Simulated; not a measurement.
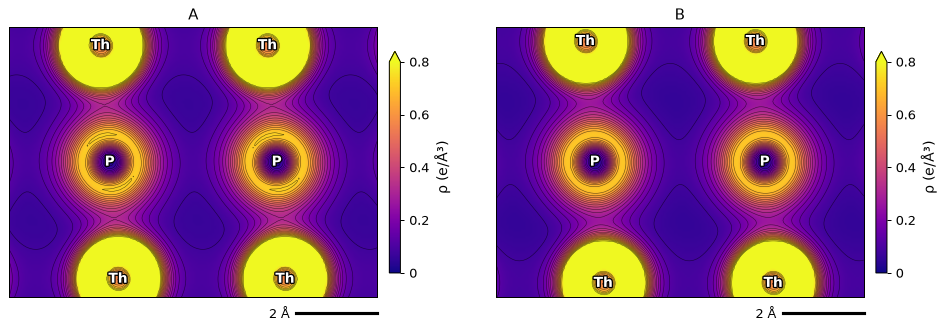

ThP. The valence charge density (pseudo) of two cells that differ in size and shape, on the (011̄) plane of each (indices in the axes of the calculation cell), at one length scale and on one colour scale: B has 25.9 Å³ an atom and A 24.2.

Level of theory: DFT PBE, scalar-relativistic, plane waves, PAW.

Core electrons are frozen (PAW), and the valence fields are smoothed inside the atomic spheres.

Q: What does the compression do to the bonding and the properties?

A: From the larger cell to the smaller, one Th–P contact goes from 2.98 to 2.88 Å, and the density at its midpoint from 0.27 to 0.32 e/Å³; the pressure goes from −3.5 to 4.3 GPa.

Timing: of two timed runs behind this (PBE single point; inputs of 2 atoms), the shorter needed 5.8 s of wall time and the longer 6.4 s, on 2 threads of AMD EPYC 9R14 (Zen 4). The hosts were shared, and the program was a development build.
